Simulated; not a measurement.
```yaml
crystal:
  lattice:
    - [0.00000, -7.71383, -7.71383]
    - [7.71383, 0.00000, -7.71383]
    - [7.71383, -7.71383, 0.00000]
  atoms:
    - { symbol: Th, position: [0.00000, 0.50000, 0.00000] }
    - { symbol: Th, position: [0.50000, 0.50000, 0.00000] }
    - { symbol: Th, position: [0.25000, 0.75000, 0.25000] }
    - { symbol: Th, position: [0.00000, 0.50000, 0.50000] }
    - { symbol: Th, position: [0.00000, 0.00000, 0.00000] }
    - { symbol: Th, position: [0.75000, 0.75000, 0.25000] }
    - { symbol: Th, position: [0.50000, 0.50000, 0.50000] }
    - { symbol: Th, position: [0.50000, 0.00000, 0.00000] }
    - { symbol: Th, position: [0.25000, 0.75000, 0.75000] }
    - { symbol: Th, position: [0.25000, 0.25000, 0.25000] }
    - { symbol: Th, position: [0.00000, 0.00000, 0.50000] }
    - { symbol: Th, position: [0.75000, 0.75000, 0.75000] }
    - { symbol: Th, position: [0.75000, 0.25000, 0.25000] }
    - { symbol: Th, position: [0.50000, 0.00000, 0.50000] }
    - { symbol: Th, position: [0.25000, 0.25000, 0.75000] }
    - { symbol: Th, position: [0.75000, 0.25000, 0.75000] }
    - { symbol: Te, position: [0.12500, 0.12500, 0.12500] }
    - { symbol: Te, position: [0.62500, 0.12500, 0.12500] }
    - { symbol: Te, position: [0.37500, 0.37500, 0.37500] }
    - { symbol: Te, position: [0.12500, 0.12500, 0.62500] }
    - { symbol: Te, position: [0.12500, 0.62500, 0.12500] }
    - { symbol: Te, position: [0.87500, 0.37500, 0.37500] }
    - { symbol: Te, position: [0.62500, 0.12500, 0.62500] }
    - { symbol: Te, position: [0.62500, 0.62500, 0.12500] }
    - { symbol: Te, position: [0.37500, 0.37500, 0.87500] }
    - { symbol: Te, position: [0.37500, 0.87500, 0.37500] }
    - { symbol: Te, position: [0.12500, 0.62500, 0.62500] }
    - { symbol: Te, position: [0.87500, 0.37500, 0.87500] }
    - { symbol: Te, position: [0.87500, 0.87500, 0.37500] }
    - { symbol: Te, position: [0.62500, 0.62500, 0.62500] }
    - { symbol: Te, position: [0.37500, 0.87500, 0.87500] }
    - { symbol: Te, position: [0.87500, 0.87500, 0.87500] }
```

Space group Pm-3m; a generated structure, not necessarily the stable one; built by placing these elements on a known structure type.

These are results of an electronic-structure code, DFT PBE, scalar-relativistic, plane waves, PAW, not measurements.

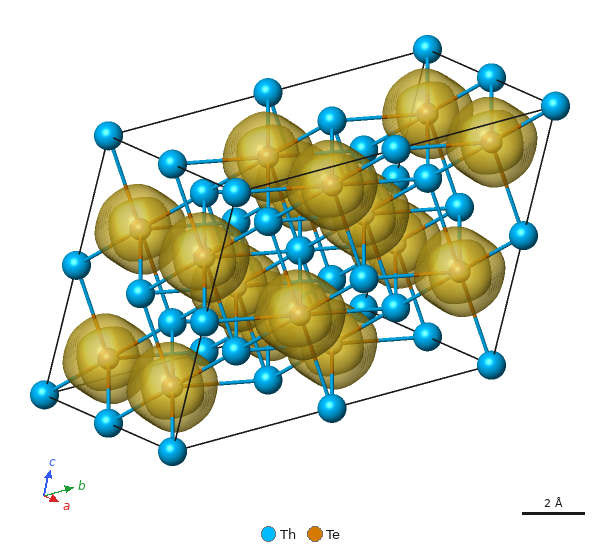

ThTe. Isosurface of the electron localisation function at 0.55 (yellow), seen slightly off an axis. Only the valence region is drawn (cores and ρ < 0.01 e/Å³ removed). Sticks mark near contacts.

> Describe the localisation domains.

The surface consists of 16 regions wrapped around Te (the valence shell of each), counted in one cell of 32 atoms. Any copies at cell faces, edges or corners count once. Along the contacts the grid gives the following. Th–Te (3.34 Å): the ELF peaks at about 0.65 in the valence shell of Te, 1.3 Å from its nucleus, and drops to about 0.15 between the two atoms.

> Does the calculation make it a metal, or give it a gap?

It has no gap at the Fermi level in this calculation.

The PBE single point behind this (32 atoms in its input) took 29 s (wall time) on 8 threads of Arm Neoverse N1, with a peak memory of 4.8 GiB. Launch command: `dft run input.yaml --threads 8 --pin off --max-ram 14336MiB --backend cpu --events-out ev --progress --plain --runs-dir out`. The host was shared, so the time is rough. The program was a development build.
